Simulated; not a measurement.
# Run report: Pt, geometry relaxation

- system: Pt (2 atoms in the cell)
- method: DFT, PBE, all-electron LAPW, Dirac equation with spin-orbit coupling

It belongs to a series of runs on one base structure; here: hcp relaxed, LAPW. Figures and captions count atoms from 1; the log counts them from 0 in places.

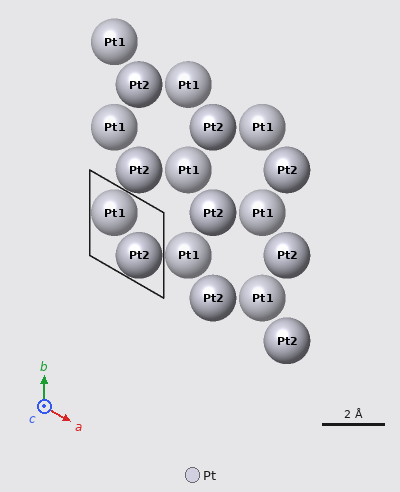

**Figure 1.** The input geometry (spheres-only view of the cell of the calculation, repeated 3 × 3 × 1, along the c axis; atoms are numbered from 1 in the order of the input).

## The input
```yaml
crystal:
  lattice:
    - [2.7721600616, 0.0, 0.0]
    - [-1.3860800308, 2.4007610367, 0.0]
    - [0.0, 0.0, 4.7396433465]
  atoms:
    - { symbol: Pt, position: [0.3333333333, 0.6666666667, 0.25] }
    - { symbol: Pt, position: [0.6666666667, 0.3333333333, 0.75] }
kpoints:
  mp_grid: { grid: [17, 17, 9] }
scf:
  occupations: { method: fermi_dirac, width: 0.05 }
hamiltonian:
  xc: pbe
  pseudopotentials: { kind: all_electron, lapw: { basis_error: 0.0005 } }
output:
  forces: true
  stress: true
  eigenvalues: true
  populations: true
relax:
  f_tol: 0.005
  max_steps: 25
  cell: {}
magnetization:
  noncollinear: true
  spin_orbit: true
```

Machine: 2 threads of AMD EPYC (Zen 3), 64 GiB of memory available, shared host.

Run as:
```bash
dft run input.yaml --threads 2 --pin off --max-ram 5120MiB --backend cpu --events-out ev --progress --plain --runs-dir out
```

## Log
```
The last accepted step is kept in [file] (removed where the run ends without a failure and the disk answers)
Pt: projections on atomic orbitals take those of the free atom 1s2 2s2 2p6 3s2 3p6 3d10 4s2 4p6 4d10 4f14 5s2 5p6 5d9 6s1, of charge +0.00 (hamiltonian.pseudopotentials.projection_atoms)
LAPW: plane waves up to 9.054 Å⁻¹, error target 5.0e-4 eV per atom; Dirac's equation on spinors; Pt in spheres of 1.344 Å, 42 of its electrons in bands (how accurate: hamiltonian.pseudopotentials.lapw.basis_error, Limitations)
Engine: dft, x86_64-unknown-linux-gnu
Pseudopotentials: kind: all_electron
Pseudopotential: Pt, LAPW, valence charge 42, lapw/all_electron/dirac/gaussian/Pt, Dirac's equation, gaussian nucleus
Functional definition: PBE
  parameter kappa = 0.804
  parameter beta = 0.06672455060314922
  exchange = pbe_x(kappa = kappa, mu = beta*pi^2/3)
  correlation = pbe_c(beta = beta)
non-collinear run that drives no moment, with spin-orbit: no starting moment large enough to seed its density (crystal.atoms[].spin), no starting occupations that ask for one, no magnetisation constraint and no magnetic field, so the semilocal B_xc is pinned to zero
Crystal: 2 atoms, lattice volume = 31.544 Å³
Basis set: ecut = 312.34594001034446 eV, 373 PW (Γ), exchange–correlation at level 2
Bands: 102, of which v1, the nominal top of the filled ones, is band 84 counted from 1 (83 counted from 0)
Symmetry: 24 space group operations + 24 with time reversal
Magnetic group: BNS 194.264 (UNI 1494), of the structure as read, at distance tolerance 3.2e-5 Å
k-points: 165 of 2601
Non-local potential: Pt, projectors of the file, none
Initial density: superposition of atomic densities (chi_scale 0.1, normalization cell)
Initial wavefunctions: plane waves of lowest kinetic energy (no species holds an atomic orbital)
Functional: x = pbe(κ = 0.804, μ = 0.2195149727645171), c = pbe(β = 0.06672455060314922)
iter 1 solved again at ethr=3.32e-4 eV; its pass at ethr=1.00e-1 eV (dr2=2.79e-1 eV) is discarded
SCF iter   1: F=—  HF=-1003728.257282 eV  |F-HF|=—  |Δ(HF+E_count)|=         —  Δρ=3.85e-2  dr2=2.79e-1  dr2_m=0.00e0 (ungated)  ethr=3.32e-4  |M|=0.00e0 ∫|m|=0.00e0 μB  β_m=0.30  ⟨swp⟩=2.9  Hψ=103150  notcnv=0
preconditioner: auto → Kerker (q_TF=auto, 3.212 Å⁻¹)  [metal: Δε(μ)=0.000 eV  Ē_g=14.387 eV  σ=0.050 eV  W_gap=0.00  n_scr=22 (ndim 8)  ℏωp=29.6 eV  f_vac=0.011  D(μ)=3.74/eV (n_scr^D=42)]
spin=Noncollinear: Kerker preconditioning applied to the charge; magnetization (m_x, m_y, m_z) channels mix plain (no charge-response kernel on spin).
SCF iter   2: F=—  HF=-1003727.679001 eV  |F-HF|=—  |Δ(HF+E_count)|=   5.78e-1  Δρ=2.18e-2  dr2=9.92e-2  dr2_m=0.00e0 (ungated)  ethr=3.32e-4  |M|=0.00e0 ∫|m|=0.00e0 μB  β_m=0.39  ⟨swp⟩=2.0  Hψ=51625  notcnv=0
SCF iter   3: F=—  HF=-1003727.579720 eV  |F-HF|=—  |Δ(HF+E_count)|=   9.93e-2  Δρ=1.07e-2  dr2=2.99e-2  dr2_m=0.00e0 (ungated)  ethr=1.18e-4  |M|=0.00e0 ∫|m|=0.00e0 μB  β_m=0.50  ⟨swp⟩=2.0  Hψ=50649  notcnv=0
SCF iter   4: F=—  HF=-1003727.575867 eV  |F-HF|=—  |Δ(HF+E_count)|=         —  Δρ=5.70e-3  dr2=1.03e-2  dr2_m=0.00e0 (ungated)  ethr=3.56e-5  |M|=0.00e0 ∫|m|=0.00e0 μB  β_m=0.69  ⟨swp⟩=2.0  Hψ=48852  notcnv=0
the basis was enlarged: its passes take 3.5 MiB over the memory plan, 2 of 2 planned eigensolver slots
SCF iter   5: F=—  HF=-1003727.577167 eV  |F-HF|=—  |Δ(HF+E_count)|=   1.30e-3  Δρ=2.02e-3  dr2=1.43e-3  dr2_m=0.00e0 (ungated)  ethr=1.22e-5  |M|=0.00e0 ∫|m|=0.00e0 μB  β_m=0.85  ⟨swp⟩=2.0  Hψ=48271  notcnv=0
iter 6 solved again at ethr=4.09e-8 eV; its pass at ethr=1.70e-6 eV (dr2=3.44e-5 eV) is discarded
SCF iter   6: F=—  HF=-1003727.577492 eV  |F-HF|=—  |Δ(HF+E_count)|=   3.25e-4  Δρ=3.97e-4  dr2=3.43e-5  dr2_m=0.00e0 (ungated)  ethr=4.09e-8  |M|=0.00e0 ∫|m|=0.00e0 μB  β_m=0.81  ⟨swp⟩=2.0  Hψ=83214  notcnv=0
SCF iter   7: F=—  HF=-1003727.577485 eV  |F-HF|=—  |Δ(HF+E_count)|=   7.16e-6  Δρ=1.99e-4  dr2=8.00e-6  dr2_m=0.00e0 (ungated)  ethr=4.08e-8  |M|=0.00e0 ∫|m|=0.00e0 μB  β_m=0.90  ⟨swp⟩=2.0  Hψ=48855  notcnv=0
SCF iter   8: F=—  HF=-1003727.577486 eV  |F-HF|=—  |Δ(HF+E_count)|=   1.23e-6  Δρ=4.28e-5  dr2=5.61e-7  dr2_m=0.00e0 (ungated)  ethr=9.53e-9  |M|=0.00e0 ∫|m|=0.00e0 μB  β_m=0.95  ⟨swp⟩=2.0  Hψ=48859  notcnv=0
SCF iter   9: F=-1003727.577486 eV  HF=-1003727.577486 eV  |F-HF|=1.70e-8  |Δ(HF+E_count)|=   1.61e-8  Δρ=1.38e-5  dr2=5.94e-8  dr2_m=0.00e0 (ungated)  ethr=6.68e-10  |M|=0.00e0 ∫|m|=0.00e0 μB  ⟨swp⟩=2.0  Hψ=48855  notcnv=0
SCF 1 converged in 9 iterations: F = -1003727.577486 eV  dr2 = 5.94e-8
relax step   1: F+E_penalty+E_count = -1003727.57748571 eV  Δ(F+E_penalty+E_count) = +0.000e0 eV  max|allowed force component| = 9.252e-17 eV/Å  Δτ_max = 0.0000 Å  P = -0.030 GPa  Ω = 31.544 Å³  (9 SCF iters, accepted)
Initial density: handed on by an earlier stage of this run
Initial wavefunctions: those handed on with the density
iter 1 solved again at ethr=6.34e-11 eV; its pass at ethr=1.00e-1 eV (dr2=5.33e-8 eV) is discarded
SCF iter   1: F=—  HF=-1003727.577486 eV  |F-HF|=—  |Δ(HF+E_count)|=         —  Δρ=1.22e-5  dr2=5.34e-8  dr2_m=0.00e0 (ungated)  ethr=6.34e-11  |M|=0.00e0 ∫|m|=0.00e0 μB  β_m=0.30  ⟨swp⟩=6.8  Hψ=100798  notcnv=0  reapply=1
preconditioner: auto → Kerker (q_TF=auto, 3.212 Å⁻¹)  [metal: Δε(μ)=0.002 eV  Ē_g=14.674 eV  σ=0.050 eV  W_gap=0.01  n_scr=22 (ndim 8)  ℏωp=29.6 eV  f_vac=0.000  D(μ)=3.86/eV (n_scr^D=42)]
spin=Noncollinear: Kerker preconditioning applied to the charge; magnetization (m_x, m_y, m_z) channels mix plain (no charge-response kernel on spin).
SCF iter   2: F=-1003727.577486 eV  HF=-1003727.577486 eV  |F-HF|=7.22e-9  |Δ(HF+E_count)|=   7.68e-9  Δρ=1.06e-5  dr2=4.11e-8  dr2_m=0.00e0 (ungated)  ethr=6.34e-11  |M|=0.00e0 ∫|m|=0.00e0 μB  ⟨swp⟩=2.0  Hψ=48855  notcnv=0
SCF 2 converged in 2 iterations: F = -1003727.577486 eV  dr2 = 4.11e-8
relax step   2: F+E_penalty+E_count = -1003727.57748571 eV  Δ(F+E_penalty+E_count) = -2.095e-9 eV  max|allowed force component| = 5.551e-17 eV/Å  Δτ_max = 0.0000 Å  P = -0.030 GPa  Ω = 31.544 Å³  stress off target by 4.67e-2 GPa  SCF on the basis re-selected at this cell (its energy is not comparable with the rows above)  (2 SCF iters)
```

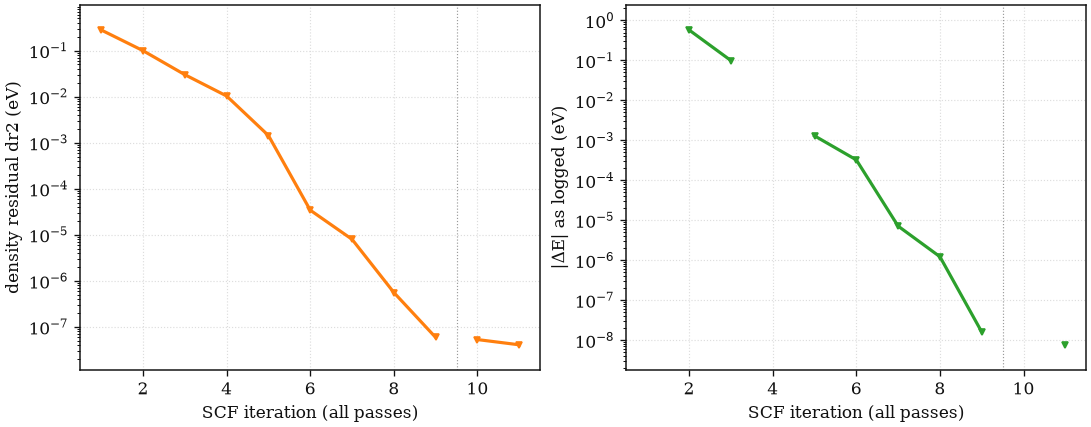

**Figure 2.** Convergence of the self-consistent field: density residual dr2 and size of the energy change against the SCF iteration. The dotted lines part the SCF passes of the relaxation: geometry steps, rejected trials and re-solves on a re-selected basis. The passes take 9 and 2 iterations.

```
basis re-selected at this cell: Δ(F+E_penalty+E_count) = -2.095e-9 eV, ΔP = -0.000 GPa vs the last step (what re-selecting the basis moved, after the strain that the cell walked since its last selection, with what the two solves' SCF thresholds leave and, on support functions, any second-order correction that the steps lacked; it is no measure of the basis error at this ecutwfc). This SCF's stress stands 4.67e-2 GPa from its target on what of the cell is left free (relax.cell.stress_tol is 5.00e-2 GPa) and its largest allowed force component is 5.55e-17 eV/Å (relax.f_tol is 5.00e-3 eV/Å): within both
SCF converged after 2 iterations
Magnetization: |M| = 0.0000 μB,  M = (+0.0000, +0.0000, +0.0000) μB
Absolute magnetization: 0.0000 μB (∫|m|)
  site 0: m = (+0.0000, +0.0000, +0.0000) μB, |m| = 0.0000 μB  (R = 1.34 Å)
  site 1: m = (+0.0000, +0.0000, +0.0000) μB, |m| = 0.0000 μB  (R = 1.34 Å)
Free energy (F): -1003727.577486 eV
Harris-Foulkes:  -1003727.577486 eV  (|F-HF|=7.22e-9)
Internal energy: -1003727.546867 eV  (E = F + TS)
E sigma→0 (E₀):  -1003727.562176 eV
Entropy (-TS):   -0.030619 eV (-15.309 meV/atom)
Fermi energy:    27.363625 eV
--- Per-component energies (eV) ---
  E_band       = -6726.408114
  E_kinetic    = 1147682.204494
  E_xc         = -19445.159708
  E_electrostatic = -2131964.591653  (all electrons and nuclei)
  E_smearing   = -0.030619  (= −TS)
  E_closure    = 0.000000  (closes the sum)
  E_atoms      = -1003714.836673  (free atoms, spherical and without spin; not in F)
  Σ components = -1003727.577486   (vs F -1003727.577486, Δ=0.00e0)
  Basis errors (estimates in eV, not in F): energy 1.4e-4 per atom: plane waves 1.2e-4 (6.1e-5 summed), levels above the bands 2.7e-167, relativity 6.2e-8, radial functions 1.9e-5, core shells 3.6e-7; eigenvalues (radial functions only) 3.4e-7; not estimated: angular momenta, meshes, grids; target (lapw.basis_error) 5.0e-4; muffin-tin radii Pt 1.344 Å
--- Forces (eV/Å), atoms counted from 1 ---
  atom   1  Pt    -0.00000000    -0.00000000     0.00000000
  atom   2  Pt     0.00000000     0.00000000    -0.00000000
  max |Σ_I F_I| component: 6.94e-18 eV/Å
--- Stress (GPa, compression-positive) ---
       -0.046717       0.000000      -0.000000
        0.000000      -0.046717      -0.000000
       -0.000000      -0.000000       0.002163
  P = ⅓ Tr σ = -0.0304 GPa (-0.304 kbar)
--- Band table (eV; the first three rows and the last of 165) ---
  k-point 0: bands = ["-285.5468", "-285.5468", "-285.5468", "-285.5468", "-285.5098", "-285.5098", "-285.5098", "-285.5098", "-268.7277", "-268.7277", "-268.7277", "-268.7277", "-268.6826", "-268.6826", "-268.6826", "-268.6826", "-268.6810", "-268.6810", "-268.6810", "-268.6810", "-70.8595", "-70.8595", "-70.8384", "-70.8384", "-41.1999", "-41.1999", "-41.1999", "-41.1999", "-41.1519", "-41.1519", "-41.1516", "-41.1516", "-41.1501", "-41.1501", "-41.1498", "-41.1498", "-37.7546", "-37.7546", "-37.7546", "-37.7546", "-37.7046", "-37.7046", "-37.7045", "-37.7045", "-37.6987", "-37.6987", "-37.6986", "-37.6986", "-37.6957", "-37.6957", "-37.6946", "-37.6946", "-36.1594", "-36.1594", "-36.0877", "-36.0877", "-21.2981", "-21.2981", "-21.0570", "-21.0570", "-20.9997", "-20.9997", "-20.9721", "-20.9721", "17.5476", "17.5476", "20.2080", "20.2080", "23.1676", "23.1676", "23.2413", "23.2413", "23.5389", "23.5389", "24.3860", "24.3860", "24.7987", "24.7987", "25.2886", "25.2886", "25.8033", "25.8033", "26.5039", "26.5039", "26.6530", "26.6530", "27.4500", "27.4500", "32.2298", "32.2298", "42.2672", "42.2672", "43.1047", "43.1047", "44.5235", "44.5235", "47.1122", "47.1122", "48.6495", "48.6495", "49.4624", "49.4624"]
  k-point 1: bands = ["-285.5468", "-285.5468", "-285.5468", "-285.5468", "-285.5098", "-285.5098", "-285.5098", "-285.5098", "-268.7277", "-268.7277", "-268.7277", "-268.7277", "-268.6826", "-268.6826", "-268.6826", "-268.6826", "-268.6810", "-268.6810", "-268.6810", "-268.6810", "-70.8589", "-70.8589", "-70.8390", "-70.8390", "-41.1999", "-41.1999", "-41.1999", "-41.1999", "-41.1519", "-41.1519", "-41.1516", "-41.1516", "-41.1501", "-41.1501", "-41.1498", "-41.1498", "-37.7546", "-37.7546", "-37.7546", "-37.7546", "-37.7046", "-37.7046", "-37.7045", "-37.7045", "-37.6987", "-37.6987", "-37.6986", "-37.6986", "-37.6956", "-37.6956", "-37.6946", "-37.6946", "-36.1572", "-36.1572", "-36.0898", "-36.0898", "-21.2885", "-21.2885", "-21.0553", "-21.0553", "-21.0015", "-21.0015", "-20.9822", "-20.9822", "17.6563", "17.6563", "20.1975", "20.1975", "23.1413", "23.1413", "23.2314", "23.2314", "23.5186", "23.5186", "24.3515", "24.3515", "24.7454", "24.7454", "25.3840", "25.3840", "25.8722", "25.8722", "25.9379", "25.9379", "26.7427", "26.7427", "27.4220", "27.4220", "32.9000", "32.9000", "41.9227", "41.9227", "43.5063", "43.5063", "44.2707", "44.2707", "46.8400", "46.8400", "48.0232", "48.0232", "50.0327", "50.0327"]
  k-point 2: bands = ["-285.5468", "-285.5468", "-285.5468", "-285.5468", "-285.5098", "-285.5098", "-285.5098", "-285.5098", "-268.7277", "-268.7277", "-268.7277", "-268.7277", "-268.6826", "-268.6826", "-268.6826", "-268.6826", "-268.6810", "-268.6810", "-268.6810", "-268.6810", "-70.8570", "-70.8570", "-70.8408", "-70.8408", "-41.1999", "-41.1999", "-41.1999", "-41.1999", "-41.1518", "-41.1518", "-41.1516", "-41.1516", "-41.1501", "-41.1501", "-41.1499", "-41.1499", "-37.7546", "-37.7546", "-37.7546", "-37.7546", "-37.7046", "-37.7046", "-37.7045", "-37.7045", "-37.6987", "-37.6987", "-37.6986", "-37.6986", "-37.6955", "-37.6955", "-37.6947", "-37.6947", "-36.1510", "-36.1510", "-36.0960", "-36.0960", "-21.2609", "-21.2609", "-21.0503", "-21.0503", "-21.0112", "-21.0112", "-21.0065", "-21.0065", "17.9722", "17.9722", "20.1416", "20.1416", "23.0779", "23.0779", "23.2137", "23.2137", "23.4615", "23.4615", "24.2896", "24.2896", "24.5742", "24.5742", "24.9766", "24.9766", "25.6205", "25.6205", "26.0635", "26.0635", "26.7372", "26.7372", "27.3319", "27.3319", "34.4740", "34.4740", "41.4799", "41.4799", "43.7026", "43.7026", "43.8631", "43.8631", "46.4728", "46.4728", "47.4489", "47.4489", "49.0798", "49.0798"]
  k-point 164: bands = ["-285.5468", "-285.5468", "-285.5468", "-285.5468", "-285.5098", "-285.5098", "-285.5098", "-285.5098", "-268.7277", "-268.7277", "-268.7277", "-268.7277", "-268.6826", "-268.6826", "-268.6826", "-268.6826", "-268.6810", "-268.6810", "-268.6810", "-268.6810", "-70.8239", "-70.8239", "-70.8236", "-70.8236", "-41.2004", "-41.2004", "-41.2004", "-41.2004", "-41.1520", "-41.1520", "-41.1520", "-41.1520", "-41.1499", "-41.1499", "-41.1499", "-41.1499", "-37.7553", "-37.7553", "-37.7553", "-37.7553", "-37.7042", "-37.7042", "-37.7042", "-37.7042", "-37.6987", "-37.6987", "-37.6987", "-37.6987", "-37.6959", "-37.6959", "-37.6958", "-37.6958", "-36.2013", "-36.2013", "-36.2004", "-36.2004", "-21.4057", "-21.4057", "-21.3586", "-21.3586", "-21.1964", "-21.1964", "-21.1497", "-21.1497", "21.8605", "21.8605", "22.0566", "22.0566", "22.5690", "22.5690", "22.7345", "22.7345", "23.4019", "23.4019", "23.7721", "23.7721", "24.6577", "24.6577", "25.4098", "25.4098", "27.0483", "27.0483", "27.2396", "27.2396", "32.8798", "32.8798", "33.3006", "33.3006", "33.8899", "33.8899", "34.4331", "34.4331", "35.8549", "35.8549", "36.8151", "36.8151", "44.2716", "44.2716", "44.5463", "44.5463", "46.2260", "46.2260"]
--- Relaxed structure (1 steps of the walk, 1 accepted, 1 SCFs on fresh bases) ---
  F+E_penalty+E_count = -1003727.57748571 eV   max|allowed force component| = 5.551e-17 eV/Å   (the final SCF, on the basis selected at the relaxed cell)
  cell:  # Å, volume = 31.5437 Å³
    - [2.77216006159871, 0.0, 0.0]
    - [-1.386080030799355, 2.4007610367011174, 0.0]
    - [0.0, 0.0, 4.7396433465]
  atoms:
    - { symbol: Pt, position: [0.33333333333333337, 0.6666666666666667, 0.25] }
    - { symbol: Pt, position: [0.6666666666666666, 0.33333333333333337, 0.7500000000000001] }
--- Löwdin populations: 2 sites ---
  site symbol       q [e]
     0     Pt     77.7504
     1     Pt     77.7504
  spilling = 0.003200 (of n_electrons = 156.000000)
```

## File populations.tsv
```
# site	symbol	l	j	q
# orbitals = lowdin
# n_electrons = 156.000000
# spilling = 0.003200
# projection_atom_Pt: 1s2 2s2 2p6 3s2 3p6 3d10 4s2 4p6 4d10 4f14 5s2 5p6 5d9 6s1
0	Pt	0_1S	0.5	2.000000
0	Pt	0_2S	0.5	1.999993
0	Pt	0_3S	0.5	1.999914
0	Pt	0_4S	0.5	1.999129
0	Pt	0_5S	0.5	1.987418
0	Pt	0_6S	0.5	0.978313
0	Pt	1_2P	0.5	1.986635
0	Pt	1_2P	1.5	4.000078
0	Pt	1_3P	0.5	1.987536
0	Pt	1_3P	1.5	3.996901
0	Pt	1_4P	0.5	1.984696
0	Pt	1_4P	1.5	3.995200
0	Pt	1_5P	0.5	1.972814
0	Pt	1_5P	1.5	3.992309
0	Pt	2_3D	1.5	3.998788
0	Pt	2_3D	2.5	5.999752
0	Pt	2_4D	1.5	3.998313
0	Pt	2_4D	2.5	5.998836
0	Pt	2_5D	1.5	3.767791
0	Pt	2_5D	2.5	5.106804
0	Pt	3_4F	2.5	5.999643
0	Pt	3_4F	3.5	7.999571
1	Pt	0_1S	0.5	2.000000
1	Pt	0_2S	0.5	1.999993
1	Pt	0_3S	0.5	1.999914
1	Pt	0_4S	0.5	1.999129
1	Pt	0_5S	0.5	1.987418
1	Pt	0_6S	0.5	0.978313
1	Pt	1_2P	0.5	1.986635
1	Pt	1_2P	1.5	4.000078
1	Pt	1_3P	0.5	1.987536
1	Pt	1_3P	1.5	3.996901
1	Pt	1_4P	0.5	1.984696
1	Pt	1_4P	1.5	3.995200
1	Pt	1_5P	0.5	1.972814
1	Pt	1_5P	1.5	3.992309
1	Pt	2_3D	1.5	3.998788
1	Pt	2_3D	2.5	5.999752
1	Pt	2_4D	1.5	3.998313
1	Pt	2_4D	2.5	5.998836
1	Pt	2_5D	1.5	3.767791
1	Pt	2_5D	2.5	5.106804
1	Pt	3_4F	2.5	5.999643
1	Pt	3_4F	3.5	7.999571
```

## Trajectory as extended XYZ (Å, eV, eV/Å), 2 frames, from step=1 to step=2
```
2
Lattice="2.7722 0.0000 0.0000 -1.3861 2.4008 0.0000 0.0000 0.0000 4.7396" Properties=species:S:1:pos:R:3:forces:R:3 step=1 energy=-1003727.57749 pressure_GPa=-0.03
Pt    0.0000    1.6005    1.1849    0.0000   0.0000   0.0000
Pt    1.3861    0.8003    3.5547    0.0000   0.0000   0.0000
2
Lattice="2.7722 0.0000 0.0000 -1.3861 2.4008 0.0000 0.0000 0.0000 4.7396" Properties=species:S:1:pos:R:3:forces:R:3 step=2 energy=-1003727.57749 pressure_GPa=-0.03
Pt    0.0000    1.6005    1.1849    0.0000   0.0000   0.0000
Pt    1.3861    0.8003    3.5547    0.0000   0.0000   0.0000
```

## Key numbers

```json
{"quantity": "outcome", "value": "converged"}
{"quantity": "space group (tolerance 0.01 Å)", "value": "P6₃/mmc (194)"}
{"quantity": "electrons in bands", "value": "84"}
{"quantity": "free energy", "value": "−1003727.5775 eV"}
{"quantity": "Fermi energy", "value": "27.364 eV"}
{"quantity": "net moment of the cell", "value": "0.00 μB"}
{"quantity": "integrated absolute moment", "value": "0.00 μB"}
{"quantity": "pressure", "value": "−0.03 GPa"}
{"quantity": "final volume", "value": "31.54 Å³"}
{"quantity": "largest force (length of the vector) at the end", "value": "under 0.001 eV/Å"}
{"quantity": "final cell", "value": "a = 2.772 Å, b = 2.772 Å, c = 4.740 Å, α = 90.00°, β = 90.00°, γ = 120.00°"}
{"quantity": "wall time", "value": "13 min (CPU time 26 min)"}
{"quantity": "peak memory", "value": "2.4 GiB"}
```
